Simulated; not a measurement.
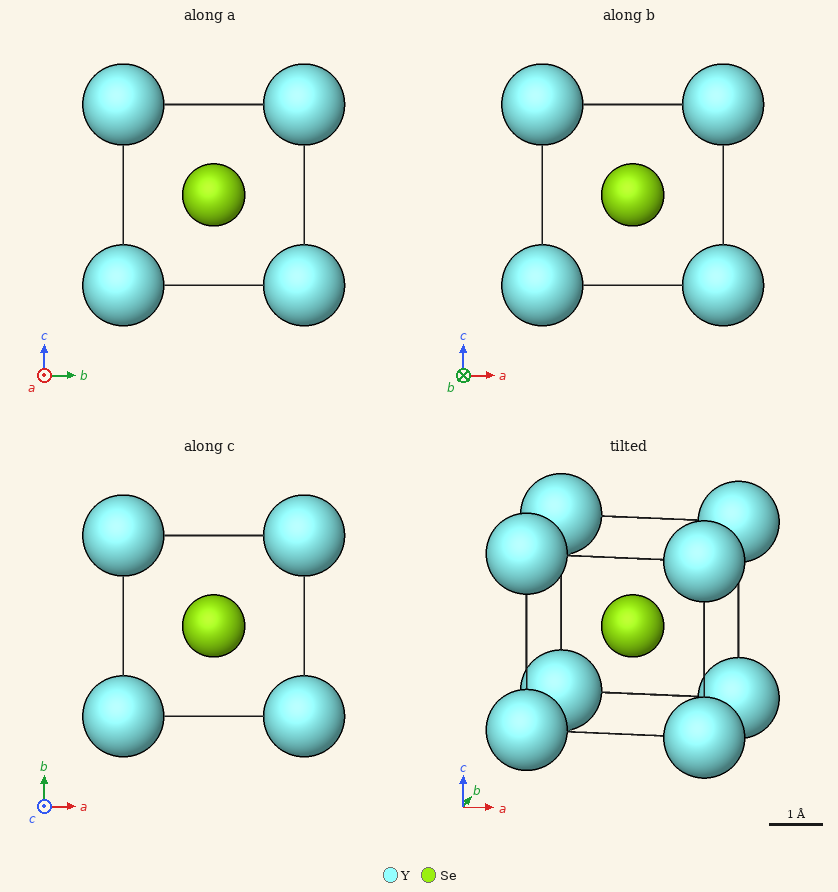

View along the a axis, along the b axis, along the c axis and slightly off an axis, drawn as a spheres-only model. The wireframe shows the conventional unit cell.

Lattice parameters: a = 3.429 Å, b = 3.429 Å, c = 3.429 Å, α = 90.00°, β = 90.00°, γ = 90.00°. Put a along x and b in the xy plane.

Q: Write down what is shown as a POSCAR file.

A:
```
Y Se
1.0
     3.429    0.000    0.000
     0.000    3.429    0.000
     0.000    0.000    3.429
Y Se
1 1
Direct
  0.0000 0.0000 0.0000
  0.5000 0.5000 0.5000
```

The model was built from a structure type filled with these elements by a generator (whether the compound takes this form wasn't checked). Earlier steps of the study, as a rule a relaxation of our own, may have changed the cell and positions, so they can lie some per cent off the listed ones. It was run through an electronic-structure code as a DFT input.

At this level of theory the run's own cell isn't at rest (compressed, at 10 GPa), so its distances can differ from those at equilibrium, the more so the softer the solid.

Run time: the PBE single point behind this (2 atoms in its input) took 1.1 s of wall time on 2 threads of Arm Neoverse V2, with a peak memory of 0.33 GiB. The host was shared with other jobs. The program was a development build.
